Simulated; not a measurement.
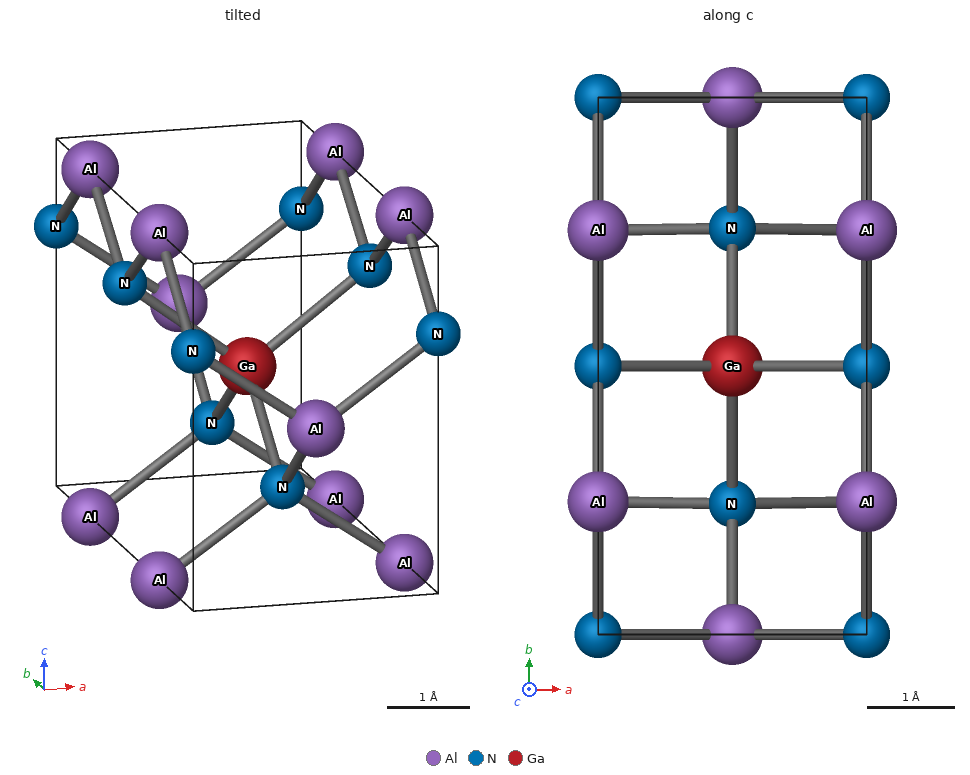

We look at a ball-and-stick model of the crystal slightly off an axis and along the c axis. The wireframe shows the conventional unit cell.

Al3GaN4, space group Pmm2 (No. 25), a = 3.113 Å, b = 6.226 Å, c = 4.399 Å, α = 90.00°, β = 90.00°, γ = 90.00°. It goes back to a structure type filled with these elements by a generator (whether the compound takes this form wasn't checked). Earlier steps of the study, as a rule a relaxation of our own, may have changed the cell and positions, so they can lie some per cent off the listed ones. It was run through an electronic-structure code as a DFT input.

This one geometry was computed with an electronic-structure code (DFT, plane waves, PAW) at five levels of theory: HSE06, PBE, r2SCAN, PBE0 and PBE with spin-orbit coupling. It was relaxed beforehand with r2SCAN.

> Which level gives the highest pressure at this volume, and what does that say about its equilibrium volume?

Highest: PBE (5.0 GPa) and PBE with spin-orbit coupling (5.0 GPa), which points to the largest equilibrium volume. Lowest, with the smallest volume: HSE06 (-0.5 GPa) and PBE0 (-0.6 GPa). Levels within 0.5 GPa of each other can't be told apart.

> How does the band gap change with the level of theory?

PBE with spin-orbit coupling: a gap of 3.23 eV, indirect; PBE: a gap of 3.23 eV, indirect; r2SCAN: a gap of 3.78 eV, indirect; HSE06: a gap of 4.40 eV, indirect; PBE0: a gap of 5.13 eV, indirect.

> Collect the results in a table.

| level | cutoff (eV) | k-mesh of the run's cell | gap (eV) | pressure (GPa) |
| --- | --- | --- | --- | --- |
| HSE06 | 420 | 6×2×4 | 4.40 | -0.5 |
| PBE | 420 | 8×4×6 | 3.23 | 5.0 |
| r2SCAN | 500 | 8×4×6 | 3.78 | 0.0 |
| PBE0 | 420 | 6×2×4 | 5.13 | -0.6 |
| PBE with spin-orbit coupling | 420 | 8×4×6 | 3.23 | 5.0 |

Gaps are taken on the k-mesh or band path of each run.

Run times: 5 timed runs behind this (inputs of 8 atoms) needed 8.3 to 53 s of wall time each (median 36 s), on 4 threads of Arm Neoverse V2. Of these: PBE band structure, 8.3 s; r2SCAN single point, 11 s; PBE0 single point, 53 s; HSE06 single point, 53 s. Launch command: `dft run input.yaml --threads 4 --pin off --max-ram 6451MiB --backend cpu --events-out ev --progress --plain --runs-dir out`. This isn't a like-for-like benchmark. The hosts were shared with other jobs. The program was a development build.
